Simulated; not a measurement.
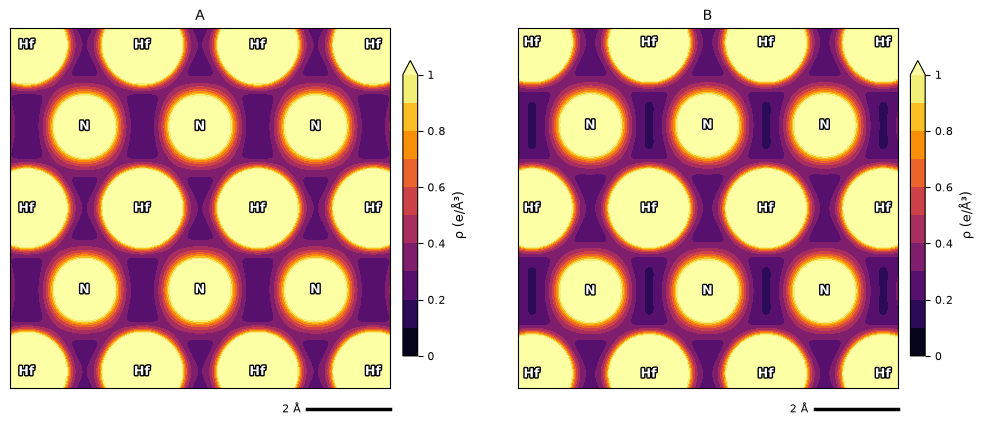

HfN. The valence electron density of two cells that differ in size, on the (110) plane of each (indices in the axes of the calculation cell), at one length scale and on one colour scale; one has 10.8 and the other 11.3 Å³ an atom.

The calculation used Kohn-Sham DFT of a periodic cell, PBE, built-in PAW.

In a PAW calculation such maps are meaningful between the atoms, not at the nuclei.

The larger cell:

```
CELL_PARAMETERS angstrom
2.82503 0.00000 0.00000
0.00000 2.82503 0.00000
0.00000 0.00000 2.82503
ATOMIC_POSITIONS crystal
Hf 0.50000 0.50000 0.50000
N 0.00000 0.00000 0.00000
```

The smaller cell: a = 2.787 Å, b = 2.787 Å, c = 2.787 Å, α = 90.00°, β = 90.00°, γ = 90.00°.

Which is the denser cell? Describe the effect of the change.

Panel A is the smaller cell, by 4 % in volume. From the larger cell to the smaller, the shortest Hf–Hf contact goes from 2.83 to 2.79 Å; Hf–N goes from 2.45 to 2.41 Å, and the density at its midpoint from 0.35 to 0.38 e/Å³; the pressure goes from 0.1 to 11 GPa.

Of two timed runs behind this (inputs of 2 atoms), the shorter needed 1.1 s of wall time and the longer 1.7 s, on 2 threads of Intel Xeon at 2.7 GHz. For example: PBE single point, 1.1 s. The hosts were shared, so the times are rough. The program was a development build.
